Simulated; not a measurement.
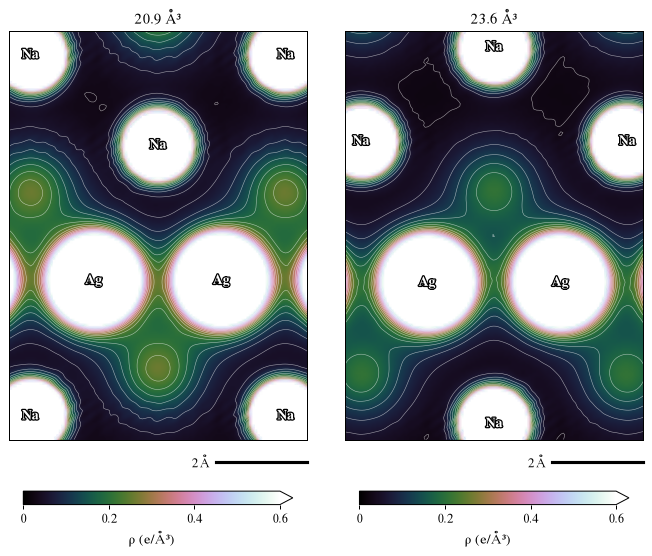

NaAg2. The valence pseudo-density of cells scaled evenly to different volumes (given per atom above each panel), on the (011̄) plane of each (indices in the axes of the cell below), at one length scale and on one colour scale.

A structure from a database of computed crystals, not necessarily the ambient phase; a generated structure, not necessarily the stable one.

Computed with an electronic-structure code, DFT PBE, scalar-relativistic, plane waves, PAW.

In a PAW calculation such maps are meaningful between the atoms, not at the nuclei.

The largest cell:

```
CELL_PARAMETERS angstrom
0.00000 4.14000 4.14000
4.14000 0.00000 4.14000
4.14000 4.14000 0.00000
ATOMIC_POSITIONS crystal
Na 0.25000 0.25000 0.25000
Na 0.00000 0.00000 0.00000
Ag 0.62500 0.62500 0.62500
Ag 0.12500 0.62500 0.62500
Ag 0.62500 0.12500 0.62500
Ag 0.62500 0.62500 0.12500
```

| volume (Å³/atom) | Ag–Ag contact in the plane (Å) | ρ at its midpoint (e/Å³) | pressure (GPa) | 
| --- | --- | --- | --- |
| 20.86 | 2.807 | 0.255 | 1.6 | 
| 22.79 | 2.891 | ? | ? | 
| 23.65 | 2.927 | 0.205 | −3.5 | 

> Estimate the missing row, and compare with the calculation.

Over the known rows ln ρ falls by 1.82 per Å of Ag–Ag distance (the line through the two), which gives 0.219 e/Å³ at 2.891 Å; the calculation gives 0.217 e/Å³. For the pressure, a straight line in volume between the neighbouring rows gives −1.9 GPa; the calculation gives −2.3, lower because pressure rises ever faster on compression.

Cost: 3 timed runs behind this (PBE single point; inputs of 6 atoms) took 22 to 24 s of wall time each, on one thread of Arm Neoverse N1. Launch command: `dft run input.yaml --threads 1 --pin off --max-ram 2560MiB --backend cpu --events-out ev --progress --plain --runs-dir out`. The hosts were shared with other jobs. The program was a development build.
